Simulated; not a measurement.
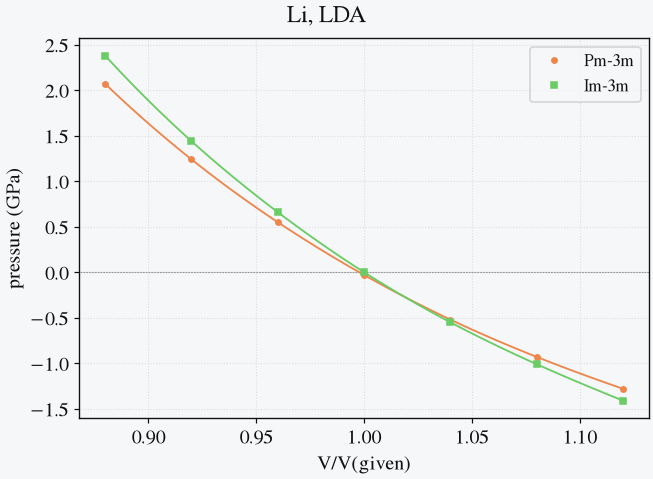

Plotted: pressure against V/V(given), with one curve for each structure, for Li.

Method: plane-wave DFT, scalar-relativistic PAW made under PBE with cores redone for the functional, no dispersion; the given relaxed cell is scaled uniformly, energy at zero smearing counts from the unscaled cell, pressure at the given Fermi-Dirac smearing is positive in compression. Level: LDA, no spin polarisation.

- wave cutoff: 420 eV
- smearing width: 0.1 eV

Settings that differ: Pm-3m: k mesh 13×13×13; Im-3m: k mesh 22×22×22; V(given) differs: Pm-3m 19.05 Å³/atom, Im-3m 19.02 Å³/atom.

Question: Order the curves by fitted bulk modulus, smallest first.

Answer: Pm-3m 13.6, Im-3m 15.1 GPa.

Question: For Pm-3m: what does the pressure do across the range?

Answer: It falls from 2.07 GPa at V/V(given) 0.88 to −1.28 GPa at 1.12, and changes sign near 1.00.

The computed values:

Pm-3m:
```
V/V(given)  pressure (GPa)
      0.88            2.07
      0.92            1.24
      0.96            0.55
      1.00           -0.03
      1.04           -0.52
      1.08           -0.93
      1.12           -1.28
```

Im-3m:
```
V/V(given)  pressure (GPa)
      0.88            2.38
      0.92            1.44
      0.96            0.66
      1.00            0.00
      1.04           -0.55
      1.08           -1.01
      1.12           -1.41
```

Timing: 14 timed runs behind this needed 0.35 to 0.55 s of wall time each (median 0.41 s), on 2 to 4 threads (processor not recorded). The program was a development build.
